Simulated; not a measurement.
Consider TaO2.

The calculation's input:

```
crystal:
  lattice:
    - [3.6617485942, 0.0, 0.0]
    - [-1.8308742971, 3.1711673048, 0.0]
    - [0.0, 0.0, 3.2162838427]
  atoms:
    - { symbol: Ta, position: [0.0, 0.0, 0.4538828899] }
    - { symbol: O, position: [0.3333333333, 0.6666666667, 0.4978236251] }
    - { symbol: O, position: [0.6666666667, 0.3333333333, 0.4978236251] }
basis:
  ecutwfc: 420
kpoints:
  mp_grid: { grid: [12, 12, 14] }
  band_path:
    path:
      - [[0.0, 0.0, 0.0], [0.5, 0.0, 0.0], [0.33333333, 0.33333333, 0.0], [0.0, 0.0, 0.0], [0.0, 0.0, 0.5], [0.5, 0.0, 0.5], [0.33333333, 0.33333333, 0.5], [0.0, 0.0, 0.5]]
      - [[0.5, 0.0, 0.5], [0.5, 0.0, 0.0]]
      - [[0.33333333, 0.33333333, 0.5], [0.33333333, 0.33333333, 0.0]]
    npoints: 14
hamiltonian:
  xc: pbe
scf:
  occupations: { method: gaussian, width: 0.1 }
  n_extra_bands: 7
output:
  forces: true
  stress: true
  eigenvalues: true
  populations: true
  dos: { projected: true, de: 0.02, nscf_kmesh: { grid: [15, 15, 17] } }
  bader: true
  write_density: true
  write_potential: true
  elf: true
  volumetric_format: npy
```

Launched as:

```sh
dft run input.yaml --threads 1 --pin off --max-ram 2560MiB --backend cpu --events-out ev --progress --plain --runs-dir out
```

Below, planes, directions and counts refer to the conventional cell (a = 3.66 Å, b = 3.66 Å, c = 3.22 Å, α = 90.00°, β = 90.00°, γ = 120.00°).

Space group P6mm; a structure generated by program, which may or may not match a known phase; computed without spin polarisation.

Level of theory: DFT PBE, scalar-relativistic, plane waves, PAW.

**What will maps of the valence pseudo-density and electron localisation function show?**

Ta–O (2.12 Å): ρ is about 0.67 e/Å³ halfway; the ELF peaks at about 0.85 in the valence shell of O, 0.6 Å from its nucleus, and drops to about 0.20 between the two atoms (no shared electron pair shows on this line).
Bader's partition of the density gives Ta +2.24 and O −1.12 e.

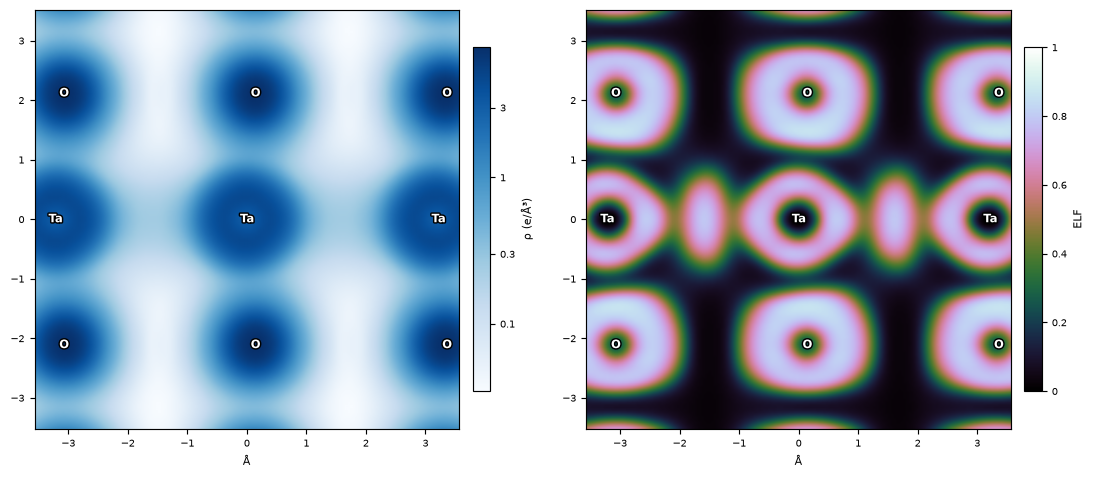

Computed valence pseudo-density and electron localisation function on the (110) plane of the conventional cell, in this order. 

Timing: a run of the PBE single point behind this (3 atoms in its input) needed 84 s on one thread of Intel Xeon Platinum 8259CL (Skylake/Cascade Lake), with a peak memory of 0.44 GiB. The host was shared with other jobs. The program was a development build.
